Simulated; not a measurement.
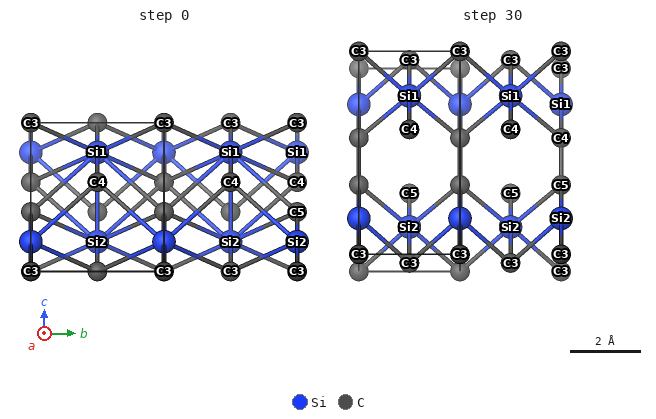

The structure of a crystal of Si2C3 (a generated structure, set up in C2/m) (coarse preliminary run) before (left) and after (right) a relaxation, at one scale.

A ball-and-stick model of the conventional cell (2 times the calculation's cell), repeated 1 × 2 × 1 with one cell outlined, seen along the a axis. Lengths and directions refer to the drawn axes.

All numbers below come from an electronic-structure code, DFT PBE, scalar-relativistic, plane waves, PAW.

Input file:
```yaml
crystal:
  lattice:
    - [4.25356982, -1.90225425, 0.0]
    - [4.25356982, 1.90225425, 0.0]
    - [-4.25356982, 0.0, 4.25356982]
  atoms:
    - { symbol: Si, position: [0.2, 0.2, 0.6] }
    - { symbol: Si, position: [0.8, 0.8, 0.4] }
    - { symbol: C, position: [0.0, 0.0, 0.0] }
    - { symbol: C, position: [0.4, 0.4, 0.2] }
    - { symbol: C, position: [0.6, 0.6, 0.8] }
basis:
  ecutwfc: 420
kpoints:
  mp_grid: { grid: [6, 6, 6] }
hamiltonian:
  xc: pbe
scf:
  occupations: { method: gaussian, width: 0.1 }
  lower_state_search: "off"
output:
  forces: true
  stress: true
  eigenvalues: true
relax:
  adjacent_minimum: "off"
  f_tol: 0.04
  max_steps: 70
  cell: { stress_tol: 0.4 }
```

Run as
```bash
dft run input.yaml --threads 1 --pin off --max-ram 2560MiB --backend cpu --events-out ev --progress --plain --runs-dir out
```

Describe what moved and what it gained.

The largest moves relative to the cell, 0.67 Å, are those of C4 and C5. C5 goes roughly along −a. Largest moves by element: C 0.67 Å, Si 0.33 Å. Cell: a 8.507 → 5.006 Å (−41.2 %), b 3.805 → 2.890 Å (−24.0 %), c 6.015 → 6.221 Å (+3.4 %), β 135.0° → 105.6°. Volume −37.0 %. Among the contacts that change: Si1–Si1 4.660 → 2.890 Å, C4–C5 2.690 → 1.349 Å, Si1–Si2 2.690 → 3.967 Å, Si1–Si1 (another image) 3.805 → 2.890 Å. New near contacts form: C4–C5 (2.69 → 1.35 Å). The space group (tolerance 0.01 Å) goes from C2/m (No. 12) to R-3m (No. 166). After 28 accepted moves (30 points after the start) the energy has fallen by 12.618 eV per cell of the calculation. The largest force component goes from 0.57 to 0.0043 eV/Å. Pressure: −23.20 GPa at the start and 0.04 GPa at the end. At 2 points the geometry stayed and the basis and grid were re-selected for the new cell (energy shift of 0.368 eV per cell of the calculation at most each time). The run took 3.1 min on 1 thread of Intel(R) Xeon(R) Processor @ 2.70GHz (shared host), peak memory 0.43 GiB.
